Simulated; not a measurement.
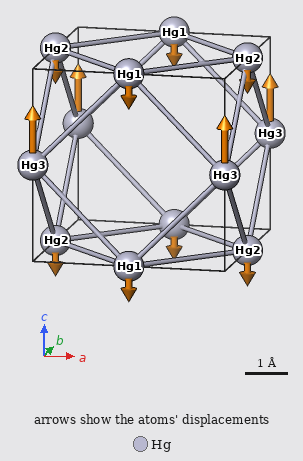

One vibrational mode of solid Hg (a generated structure) at the zone centre. Displacements are drawn as orange arrows; their common scale and sign are arbitrary. A ball-and-stick model of the cell of the calculation, seen slightly off an axis.

Level of theory: DFT PBE, scalar-relativistic, plane waves, PAW.

Input
```yaml
crystal:
  lattice:
    - [4.7068859, 0.0, 0.0]
    - [0.0, 4.7068859, 0.0]
    - [0.0, 0.0, 4.7068859]
  atoms:
    - { symbol: Hg, position: [0.5, 0.0, 0.0] }
    - { symbol: Hg, position: [0.0, 0.5, 0.0] }
    - { symbol: Hg, position: [0.0, 0.0, 0.5] }
basis:
  ecutwfc: 420
kpoints:
  mp_grid: { grid: [10, 10, 10] }
hamiltonian:
  xc: pbe
scf:
  occupations: { method: fermi_dirac, width: 0.15 }
output:
  eigenvalues: true
phonons:
  method: dfpt
  eigenvectors: true
  qmesh: [2, 2, 2]
  temperatures: { t_max: 1000, t_step: 100 }
  qpath:
    path:
      - [[0.0, 0.0, 0.0], [0.0, 0.5, 0.0], [0.5, 0.5, 0.0], [0.0, 0.0, 0.0], [0.5, 0.5, 0.5], [0.0, 0.5, 0.0]]
      - [[0.5, 0.5, 0.5], [0.5, 0.5, 0.0]]
    npoints: 8
```

Command:
```bash
dft run input.yaml --threads 1 --pin off --max-ram 3072MiB --backend cpu --events-out ev --progress --plain --runs-dir out
```

The frequencies depend somewhat on the k-mesh and the smearing.

Describe the mode and give its frequency.

This is the T₁u mode (triply degenerate; one member of the set is drawn) at 1.53 THz, the highest optical level, infrared-active by symmetry. All motion is along c; atoms of one kind move against one another, with no net shift of their sublattice. In this calculation the crystal has no gap, so free carriers would screen its infrared response.

Cost: the PBE phonon run behind this needed 10 min of wall time on one thread of Intel Xeon Platinum 8488C (Sapphire Rapids), with a peak memory of 1.8 GiB. The host was shared, and the program was a development build.
